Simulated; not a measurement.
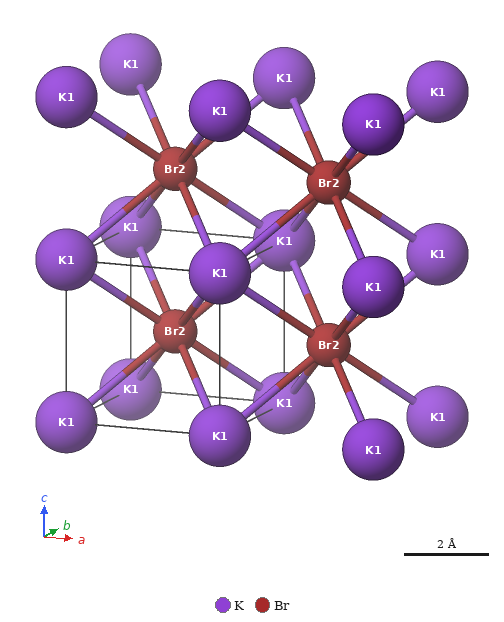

Fig. 1: The input geometry (ball-and-stick view of the cell of the calculation, repeated 2 × 1 × 2, seen slightly off an axis; atoms are numbered from 1 in the order of the input). Near neighbours in the crystal (not all of them lie inside the picture): K has 8 Br at 3.46 Å; Br has 8 K at 3.46 Å.

**Band-structure calculation of KBr (part 1 of 2)**

KBr (2 atoms in the cell), computed with DFT, HSE06, plane waves, PAW, no spin polarisation (unnamed code).

The structure was built on a prototype by a generator. The geometry comes from this level: r2SCAN (a point of a series of strains). It belongs to a series of runs on one base structure; here: hydrostatic strain +0.4%. Figures and captions count atoms from 1; the log counts them from 0 in places.

### The program's output
```
Warning: output.stress: scf.convergence.dr2_threshold = 1e-7 eV (the SCF's general default) is looser than the 2e-10 eV advised for a printed stress (1e-10 eV for each atom of the cell: 2). What an SCF threshold leaves in a stress goes as its square root, and in the free energy as the threshold itself, and one threshold admits the most on a small cell: of the crystals measured, under no hybrid functional and no lock of the moments, on runs that ended without the residual-converged pass, on stresses that held no estimate of that error, the worst erred by over 100 MPa in a component at 1e-7 eV an atom and by under 5 at 1e-10. Set scf.convergence.dr2_threshold to 2e-10 eV or tighter. The threshold is an SCF's pass mark: one that does not reach it within its budget of iterations ends unconverged, or closes short of it on a stop that the run arms, and scf.convergence.dr2_threshold's page says what that costs each kind of run
Warning: output.stress: scf.exx.energy_threshold = 1e-6 eV is looser than the 2e-8 eV advised for a stress under a hybrid functional (1e-8 eV for each atom of the cell: 2). Every SCF of the exchange loop can meet its threshold on dr2 while the loop round them stops early: no threshold on dr2 bounds what that leaves in the stress. Set scf.exx.energy_threshold to 2e-8 eV or tighter. The threshold is the loop's pass mark: a loop that does not reach it within its budget of cycles ends unconverged, and scf.exx.energy_threshold's page has the law
scf.n_extra_bands = 4 over 8 filled bands (N_el = 16.0): the run solves 12 bands
Engine: dft, x86_64-unknown-linux-gnu
Pseudopotentials: kind: paw
Pseudopotential: K, paw, valence charge 9, recommended cutoff 420 eV (normal), K.paw
Pseudopotential: Br, paw, valence charge 7, recommended cutoff 420 eV (normal), Br.paw
Functional definition: HSE06
  parameter a = 0.25
  parameter omega = 0.11/bohr
  exchange = pbe_x - a*pbe_x_sr(omega) + a*exact_x_sr(omega)
  correlation = pbe_c
davidson cushion auto → on  (no smearing: the cushion is to keep the highest requested band from converging to the state above it; pin scf.eigensolver.cushion to override)
Crystal: 2 atoms, lattice volume = 63.590 Å³
Basis set: ecut = 420 eV, 1237 PW (Γ), exchange–correlation on 54×54×54 points (8 copies of the dense FFT grid, shifted against one another)
Bands: 12, of which v1, the nominal top of the filled ones, is band 8 counted from 1 (7 counted from 0)
Symmetry: 48 space group operations
Space group: Pm-3m (ITA 221), of the structure as read, at distance tolerance 4.0e-5 Å
k-points: 10 of 64
Non-local potential: K, projectors of the file, l = 0: 3, l = 1: 2, l = 2: 2
Non-local potential: Br, projectors of the file, l = 0: 2, l = 1: 2, l = 2: 2
PAW form: soft (Blöchl's): semilocal exchange-correlation on the pseudo side does not see the compensation charge
PAW frozen core: K, regenerated for the run's functional, and the local potential with it (the file was generated under x = pbe(κ = 0.804, μ = 0.2195149727645171), c = pbe(β = 0.06672455060314922))
PAW frozen core: Br, regenerated for the run's functional, and the local potential with it (the file was generated under x = pbe(κ = 0.804, μ = 0.2195149727645171), c = pbe(β = 0.06672455060314922))
PAW one-centre angular grid: K, 110 points (default); XC on 64 Gauss nodes
PAW one-centre angular grid: Br, 110 points (default); XC on 64 Gauss nodes
Initial density: superposition of atomic densities (neutral atoms: chi_scale 0, normalization atom), corrected by the library's trained network
Initial wavefunctions: pseudopotential atomic-orbital guess
Functional: x = pbe(κ = 0.804, μ = 0.2195149727645171), c = pbe(β = 0.06672455060314922), warm-up for x = pbe(κ = 0.804, μ = 0.2195149727645171) + 0.25 (exact − pbe) at short range (hse, ω = 0.20786987370883472 Å⁻¹), c = pbe(β = 0.06672455060314922); HSE06 as pw.x's `hse` composes it (authors' and Libxc's form: `xc: wpbeh`)
SCF iter   1: F=—  HF=-4324.345290 eV  |F-HF|=—  |Δ(HF+E_count)|=         —  Δρ=1.45e-3  dr2=2.18e-3  ethr=1.77e-3  ⟨swp⟩=10.5  Hψ=685  notcnv=0
preconditioner: auto → none  [insulator: Δε(μ)=3.943 eV  Ē_g=14.747 eV  n_scr=6 (ndim 8)  ℏωp=17.4 eV  f_vac=0.006]
iter 2 solved again at ethr=1.30e-7 eV; its pass at ethr=1.36e-5 eV (dr2=2.07e-5 eV) is discarded
SCF iter   2: F=-4324.345035 eV  HF=-4324.345007 eV  |F-HF|=2.78e-5  |Δ(HF+E_count)|=   2.83e-4  Δρ=2.27e-4  dr2=2.04e-5  ethr=1.30e-7  ⟨swp⟩=4.2  Hψ=791  notcnv=0  defer=2
SCF 1 stopped early in 2 iterations: F = -4324.345035 eV  dr2 = 2.04e-5
  greatest PAW one-centre occupation: 0.987 electrons in one spin orbital (limit 2), on the K atom at site 0 (counted from 0), in its partial waves of l = 0
Initial density: handed on by an earlier stage of this run
Initial wavefunctions: those handed on with the density
Functional: x = pbe(κ = 0.804, μ = 0.2195149727645171) + 0.25 (exact − pbe) at short range (hse, ω = 0.20786987370883472 Å⁻¹), c = pbe(β = 0.06672455060314922); HSE06 as pw.x's `hse` composes it (authors' and Libxc's form: `xc: wpbeh`)
Exchange kernel: α = 0.2500, screened, ω = 0.2079 Å⁻¹, Wigner–Seitz truncation, v(0) = 1034.6178 eV·Å³, q-mesh 4×4×4, nearest image of the exchange supercell L = 15.97 Å, pair-density grid 18×18×18, without the augmentation charges, whose exchange is taken in its separable form by FFT convolution over the k-point mesh (sized by the pseudopotential files, 27×27×27 at the most), smooth part of the exact exchange by density-matrix convolution
Frozen-core exchange: fock
SCF iter   1: F=—  HF=-4327.258644 eV  |F-HF|=—  |Δ(HF+E_count)|=         —  Δρ=3.04e-3  dr2=4.87e-3  ethr=1.27e-6  ⟨swp⟩=8.5  Hψ=712  notcnv=0
preconditioner: auto → none  [insulator: Δε(μ)=5.172 eV  Ē_g=16.666 eV  n_scr=6 (ndim 8)  ℏωp=17.4 eV  f_vac=0.006]
SCF iter   2: F=—  HF=-4327.257076 eV  |F-HF|=—  |Δ(HF+E_count)|=   1.57e-3  Δρ=1.34e-3  dr2=7.69e-4  ethr=1.27e-6  ⟨swp⟩=4.9  Hψ=445  notcnv=0  defer=1
SCF iter   3: F=—  HF=-4327.258760 eV  |F-HF|=—  |Δ(HF+E_count)|=   1.68e-3  Δρ=4.47e-4  dr2=1.76e-4  ethr=1.27e-6  ⟨swp⟩=4.7  Hψ=405  notcnv=0  defer=3
SCF iter   4: F=-4327.258703 eV  HF=-4327.258702 eV  |F-HF|=7.62e-7  |Δ(HF+E_count)|=   5.79e-5  Δρ=3.56e-5  dr2=1.83e-6  ethr=1.06e-6  ⟨swp⟩=3.4  Hψ=333  notcnv=0
SCF 2 stopped early in 4 iterations: F = -4327.258703 eV  dr2 = 1.83e-6
  greatest PAW one-centre occupation: 0.988 electrons in one spin orbital (limit 2), on the K atom at site 0 (counted from 0), in its partial waves of l = 0
hybrid outer 1: dexx = +2.372e-3 eV, tail = 1.23e-5 eV
Exchange kernel: α = 0.2500, screened, ω = 0.2079 Å⁻¹, Wigner–Seitz truncation, v(0) = 1034.6178 eV·Å³, q-mesh 4×4×4, nearest image of the exchange supercell L = 15.97 Å, pair-density grid 18×18×18, without the augmentation charges, whose exchange is taken in its separable form by FFT convolution over the k-point mesh (sized by the pseudopotential files, 27×27×27 at the most), smooth part of the exact exchange by density-matrix convolution
Frozen-core exchange: fock
SCF iter   1: F=—  HF=-4327.258996 eV  |F-HF|=—  |Δ(HF+E_count)|=         —  Δρ=4.49e-5  dr2=1.10e-6  ethr=3.83e-7  ⟨swp⟩=3.9  Hψ=370  notcnv=0
preconditioner: auto → none  [insulator: Δε(μ)=5.152 eV  Ē_g=16.670 eV  n_scr=6 (ndim 8)  ℏωp=17.4 eV  f_vac=0.008]
SCF iter   2: F=—  HF=-4327.258995 eV  |F-HF|=—  |Δ(HF+E_count)|=   2.07e-7  Δρ=9.54e-6  dr2=4.74e-8  ethr=6.60e-9  ⟨swp⟩=3.6  Hψ=360  notcnv=0
SCF iter   3: F=—  HF=-4327.258996 eV  |F-HF|=—  |Δ(HF+E_count)|=   4.31e-7  Δρ=5.76e-6  dr2=4.02e-8  ethr=1.08e-10  ⟨swp⟩=5.6  Hψ=479  notcnv=0  defer=3
SCF iter   4: F=-4327.258996 eV  HF=-4327.258996 eV  |F-HF|=1.24e-9  |Δ(HF+E_count)|=   1.48e-8  Δρ=1.29e-6  dr2=2.65e-9  ethr=1.08e-10  ⟨swp⟩=3.9  Hψ=373  notcnv=0
SCF 3 converged in 4 iterations: F = -4327.258996 eV  dr2 = 2.65e-9
  Residual-converged pass: ⟨swp⟩=3.2  Hψ=276  notcnv=0  max |occ|·‖R‖ = 2.3e-6 eV (tolerance 2.4e-6 eV)  dr2=2.67e-9  dr2_onsite=2.80e-11  max |Δocc| = 0.0e0
  greatest PAW one-centre occupation: 0.989 electrons in one spin orbital (limit 2), on the K atom at site 0 (counted from 0), in its partial waves of l = 0
```

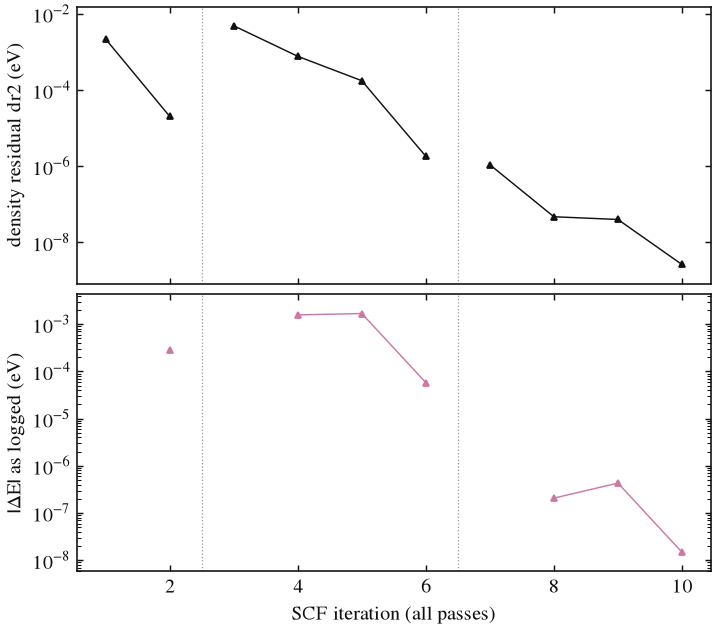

Fig. 2: Convergence of the self-consistent field: density residual dr2 and size of the energy change against the SCF iteration. The run starts with a semilocal functional; after that each stretch between dotted lines is one SCF of the hybrid functional between two exact rebuilds of the exchange operator by the outer loop. Early passes are stopped at a loose threshold. The passes take 2, 4 and 4 iterations.

```
hybrid outer 2: dexx = +5.367e-7 eV, tail = 1.11e-8 eV, Δε = 1.24e-3 eV (about 3.24e-5 eV left of the loop's levels)
NSCF: frozen V_eff on 5 k-points
hybrid SCF converged: 2 outer / 8 inner (+2 warm-up), last move |dexx| = 5.37e-7 eV, tail = 1.11e-8 eV
Stability not checked: this state was not tested for a lower state beside it, because the functional holds exact exchange (a hybrid, or Hartree-Fock), whose exchange loop this test does not read (fock_operator; see scf.lower_state_search)
Free energy (F): -4327.258996 eV
Frozen-core exchange: fock
Harris-Foulkes:  -4327.258996 eV  (|F-HF|=1.24e-9)
Internal energy: -4327.258996 eV  (E = F + TS)
E sigma→0 (E₀):  -4327.258996 eV
Fermi energy:    1.795621 eV
--- Per-component energies (eV) ---
  E_band       = -144.220374
  E_kinetic    = 388.077940
  E_local      = -756.744303  (includes V_loc(G=0)·N_el)
  E_nonlocal   = 82.500085
  E_hartree    = 238.695796
  E_xc         = -316.992809
  E_vxc        = -214.790662  (∫ρ·V_xc dr)
  E_exx        = -37.377352  (= α·E_x^exact, valence–valence)
  E_paw        = -3077.312534  (= ΣΔE_a)
  E_vpaw       = -45.900620  (= ΣTr[D̂ρ^β])
  E_aug_tail   = -0.000004  (compensation charges beyond the density's cutoff)
  E_ewald      = -847.601469
  E_core_change = -0.504345  (= ΣΔE_core)
  E_smearing   = -0.000000  (= −TS)
  E_closure    = -0.000000  (closes the sum)
  Σ components = -4327.258996   (vs F -4327.258996, Δ=9.09e-13)
--- Forces (eV/Å), atoms counted from 1 ---
  atom   1  K      0.00000000    -0.00000000     0.00000000
  atom   2  Br     0.00000000     0.00000000     0.00000000
  max |Σ_I F_I| component: 1.61e-30 eV/Å
--- Stress (GPa, compression-positive) ---
        0.286243      -0.000000       0.000000
       -0.000000       0.286243       0.000000
        0.000000       0.000000       0.286243
  P = ⅓ Tr σ = 0.2862 GPa (2.862 kbar)
--- Band table (eV; the first three rows and the last of 10) ---
  k-point 0: bands = ["-29.0432", "-12.1285", "-11.1117", "-11.1117", "-11.1117", "1.5007", "1.5007", "1.5007", "6.9474", "8.8439", "8.8439", "13.1849"]
  k-point 1: bands = ["-29.0370", "-12.2091", "-11.0996", "-11.0996", "-11.0081", "0.4196", "1.5169", "1.5169", "8.1853", "9.3649", "10.1117", "13.0318"]
  k-point 2: bands = ["-29.0307", "-12.2869", "-11.0874", "-11.0874", "-10.9009", "-0.3930", "1.5326", "1.5326", "9.6383", "10.3937", "11.0241", "11.9213"]
  k-point 9: bands = ["-29.0081", "-11.6670", "-11.2340", "-11.2340", "-11.2340", "0.1722", "0.1722", "0.1722", "10.4638", "10.4638", "10.4638", "12.9707"]
```

The HSE06 single point behind this (2 atoms in its input) took 46 s on 4 threads (processor not recorded). Launch command: `dft run input.yaml --threads 4 --pin off --max-ram 3686MiB --backend cpu --events-out ev --progress --plain --runs-dir out`. The unnamed code was a development build.
